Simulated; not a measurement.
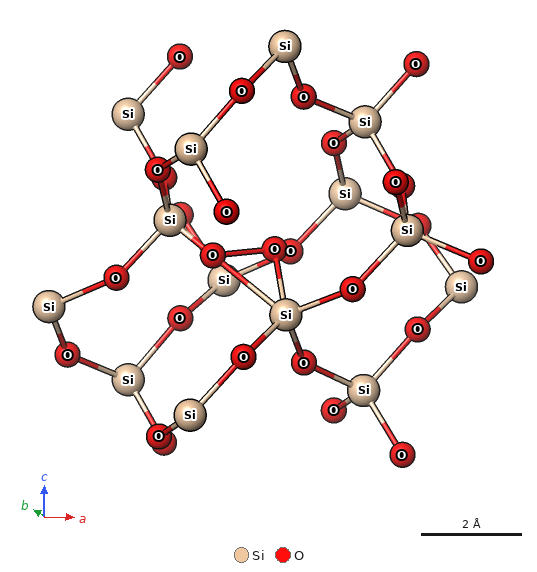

This is the input geometry for a relaxation of a defect cell of composition Si24O49 (cell charge −2). The picture is a ball-and-stick view of the atoms within 5.0 Å of the atom that moves most (axes of the cell of the calculation (origin shifted)), seen slightly off an axis.

Method: DFT, PBEsol, PAW, plane waves.

Settings: plane-wave cutoff 420 eV; k-point mesh 1 × 1 × 1; mesh shifted by (0.25, 0.25, 0.25); no spin polarisation; atoms relaxed in a fixed cell; force threshold 0.03 eV/Å; at most 80 steps.

```xyz
73
Lattice="9.9016 0.0000 0.0000 -4.9508 8.5751 0.0000 0.0000 0.0000 10.8859" Properties=species:S:1:pos:R:3 pbc="T T T"
Si    2.3388    0.0046    1.8323
Si    2.3532    0.0260    7.2577
Si   -0.1310    4.2814    1.8161
Si   -0.1393    4.3044    7.2287
Si    2.3280    8.5593    1.8304
Si    2.2929    8.5326    7.2218
Si    4.7852    4.2976    1.7957
Si    4.8134    4.3063    7.2763
Si   -1.1773    2.0555    3.5978
Si    8.7301    2.0200    9.0795
Si   -3.6233    6.3117    3.6716
Si    6.2563    6.2882    9.0777
Si    3.7964    1.9812    3.6440
Si    3.7625    2.0338    9.1099
Si    1.3165    6.3004    3.6050
Si    1.3311    6.3296    9.0967
Si    1.3427    2.2728   10.8705
Si    1.3063    2.2306    5.4348
Si   -1.1806    6.5646    0.0106
Si   -1.1664    6.5598    5.4358
Si    6.2531    2.2602    0.0225
Si    6.2594    2.2644    5.4243
Si    3.7656    6.5679    0.0052
Si    3.7779    6.5535    5.4327
O     1.3768    1.1344    1.1893
O     1.3552    1.1265    6.6330
O    -1.0970    5.4392    1.1288
O    -1.1470    5.4470    6.6141
O     6.3463    1.1094    1.1849
O     6.3238    1.1457    6.5805
O     3.8464    5.4491    1.1794
O     3.8556    5.4287    6.6362
O     3.2838    0.6233    2.9678
O     3.2586    0.5958    8.3980
O     0.7774    4.9411    3.0102
O     0.7826    4.8889    8.3575
O     8.2221    0.6257    3.0156
O     8.2048    0.6338    8.4110
O     5.7406    4.9321    2.9862
O     5.7226    4.9064    8.4025
O     2.2629    2.0077    4.7897
O     2.7702    2.5061   10.2425
O     0.2727    6.8028    4.8198
O     0.3108    6.7849   10.2400
O     7.7284    2.5219    4.8140
O     7.7351    2.5096   10.2470
O     5.2311    6.8477    4.7937
O     5.2534    6.7967   10.2504
O     0.3089    1.7806    4.2886
O     0.3288    1.7727    9.7307
O    -2.1922    6.0467    4.2774
O    -2.2010    6.0294    9.7262
O     5.2488    1.7806    4.2575
O     5.2383    1.7618    9.7563
O     2.7812    6.0276    4.2936
O     2.7750    6.0596    9.7224
O    -1.0829    3.1269    2.4624
O    -1.0993    3.1632    7.8744
O    -3.5792    7.4488    2.4750
O    -3.5842    7.4174    7.9244
O     3.8405    3.1959    2.4913
O     3.8522    3.1327    7.9271
O     1.3447    7.4630    2.4724
O     1.4203    7.4648    7.9069
O     0.7852    3.6627    0.6635
O     0.7919    3.6596    6.0687
O    -1.6839    7.9238    0.6571
O    -1.6826    7.9626    6.1133
O     5.7707    3.6706    0.6177
O     5.7555    3.6976    6.0997
O     3.2896    7.9611    0.6429
O     3.2860    7.9614    6.0978
O     3.2774    3.0094    4.8080
```

Predict the outcome.

The largest move is that of O73, 1.18 Å along [3 2 1]. Largest moves by element: O 1.18 Å, Si 0.66 Å. The cell stays as it was. Among the contacts that change: Si8–O73 3.183 → 1.727 Å, Si18–O73 2.210 → 3.387 Å, O41–O73 1.426 → 2.406 Å, Si18–O41 1.175 → 1.576 Å. New near contacts form, among them: Si8–O73 (3.18 → 1.73 Å). Among the angles between lasting bonds that change: O33–Si13–O73 137.0° → 175.2°, O32–Si8–O40 111.4° → 86.2°, O40–Si8–O70 109.1° → 85.4°. After 11 geometry steps the energy has fallen by 19.516 eV per cell of the calculation. The largest force component goes from 45 to 0.0052 eV/Å. The run took 12 s on 1 × NVIDIA GB300 Max-Q with 8 threads of Arm Neoverse-V2, peak memory 1.9 GiB.

History of the run:

```csv
step,"E − E(0), meV/atom","largest force component, eV/Å"
0,0.00,45.2713
1,-128.17,12.0489
2,-180.23,5.2934
3,-217.79,4.3552
4,-241.00,2.7522
5,-252.72,1.1350
6,-259.63,1.6709
7,-262.86,1.9063
8,-267.04,0.2141
9,-267.30,0.0992
10,-267.33,0.0425
11,-267.34,0.0052
```

The end point in the same view:

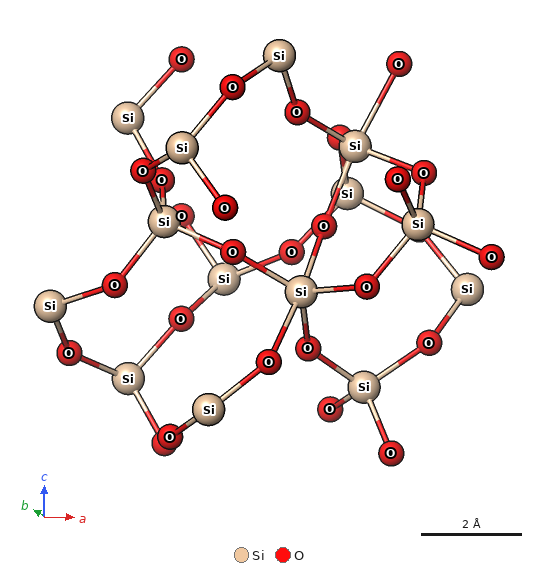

Limits of the set-up: the cell is charged, on a uniform background, and energies carry no finite-size correction.
